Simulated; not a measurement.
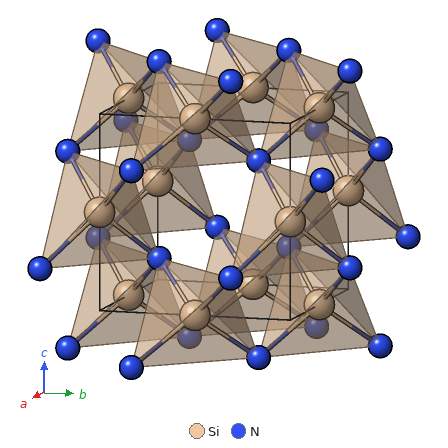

System: Si₃N₄, space group P-43m (No. 215) (cell built by us, not taken from a database). The picture shows the conventional cell.

The given structure:
```yaml
crystal:
  lattice:
    - [4.13078, 0.00000, 0.00000]
    - [0.00000, 4.13078, 0.00000]
    - [0.00000, 0.00000, 4.13078]
  atoms:
    - { symbol: Si, position: [0.00000, 0.00000, 0.50000] }
    - { symbol: Si, position: [0.50000, 0.00000, 0.00000] }
    - { symbol: Si, position: [0.00000, 0.50000, 0.00000] }
    - { symbol: N, position: [0.23952, 0.23952, 0.76048] }
    - { symbol: N, position: [0.76048, 0.76048, 0.76048] }
    - { symbol: N, position: [0.23952, 0.76048, 0.23952] }
    - { symbol: N, position: [0.76048, 0.23952, 0.23952] }
```

Calculation: plane-wave DFT, no spin polarisation; energies at scaled volumes of the given cell, shape and fractions fixed, counted from the fit's minimum, third-order Birch-Murnaghan fit. Level: PBE.

- k mesh: 7×7×7
- occupations: Fermi–Dirac
- smearing width: 0.05 eV
- potentials: built-in PAW
- wave cutoff: 420 eV
- density cutoff: 1680 eV

Predict the energy and pressure against volume. The volume takes the values 9.47, 9.67, 9.87, 10.07, 10.27, 10.47, 10.67 Å³/atom.

A third-order Birch–Murnaghan fit gives V0 = 10.07 Å³/atom, B0 = 239 GPa and B′ = 4.2. The energy is 30.17 meV/atom at volume 9.47 Å³/atom and 24.41 meV/atom at 10.67 Å³/atom; the lowest computed point is at volume 10.07 Å³/atom (−0.02 meV/atom), in a single well. The pressure falls from 16.81 GPa at volume 9.47 Å³/atom to −12.34 GPa at 10.67 Å³/atom, and changes sign near 10.07 Å³/atom.

```
volume (Å³/atom)  energy (meV/atom)  pressure (GPa)
            9.47              30.17           16.81
            9.67              12.95           10.64
            9.87               3.15            5.06
           10.07              -0.02            0.02
           10.27               2.90           -4.53
           10.47              11.20           -8.64
           10.67              24.41          -12.34
```

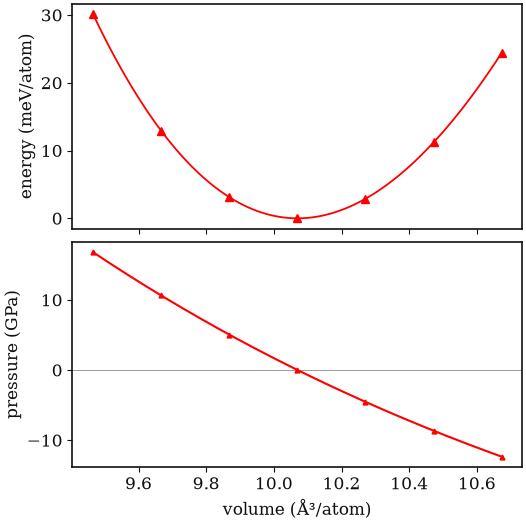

Keep in mind: the atomic fractions, and in a volume scan the shape, are frozen while scaling, which makes layered, chain and framework solids too stiff.

Run time: the PBE equation of state behind this (7 atoms in its input) took 10 s of wall time on 4 threads of Arm Neoverse V1. The host was shared with other jobs. The program was a development build.
